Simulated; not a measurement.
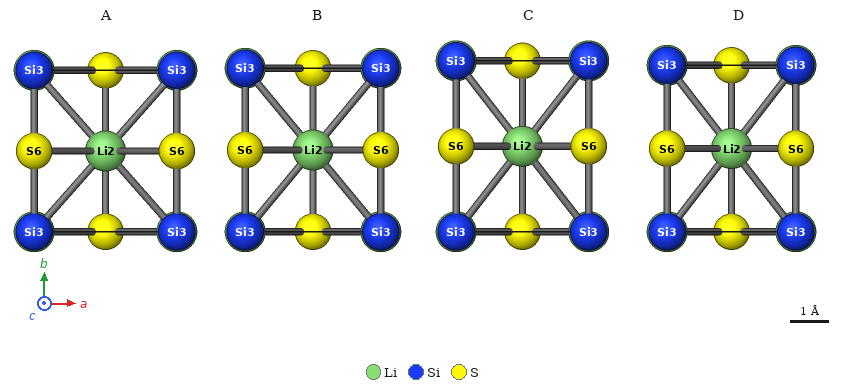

4 geometries from one relaxation of solid Li₂SiS₃ (built on the Sr2PdO3-71 type type), in shuffled order. Style: ball-and-stick. Shown: the conventional cell (2 times the calculation's cell), along the c axis. Lengths and directions refer to the drawn axes.

Theory: DFT, PBEsol, plane waves, PAW. Set-up: plane-wave cutoff 420 eV; k-point mesh 8 × 8 × 8; occupations fermi dirac; smearing width 0.03 eV; no spin polarisation; cell and atoms relaxed; force threshold 0.01 eV/Å; at most 120 steps.

**Put them in the order of the run, from the start to the converged end.**

A, B, D, C. They are steps 0, 1, 2, 7, at +64.2 meV per atom, +20.2 meV per atom, +5.4 meV per atom relative to the last. After 6 accepted moves (7 points after the start) the energy has fallen by 64.2 meV per atom. Largest force component: 1.2 eV/Å at the start, 0.0085 eV/Å at the end. The pressure goes from −2.61 to −0.01 GPa. The SCF was repeated once at an unchanged geometry on a basis and grid sized afresh for the cell, which shifted the energy by less than 0.05 meV per atom at most. The largest moves relative to the cell, 0.079 Å, are those of Li atoms. Largest moves by element: Li 0.079 Å, S 0.038 Å. Si stays in place. The drawn cell changes as follows: a 3.851 → 3.579 Å (−7.1 %), b 4.358 → 4.614 Å (+5.9 %), c 13.937 → 13.272 Å (−4.8 %); the volume changes by −6.3 %. Near-neighbour distances that change, for instance: Li–S 2.812 → 2.590 Å, S–Si 2.232 → 2.088 Å, S–Si 2.179 → 2.307 Å, Li–S 2.914 → 2.927 Å. The space group stays Immm (No. 71). Cost: 38 s on 2 threads of Arm Neoverse V2 (shared host), peak memory 0.5 GiB.
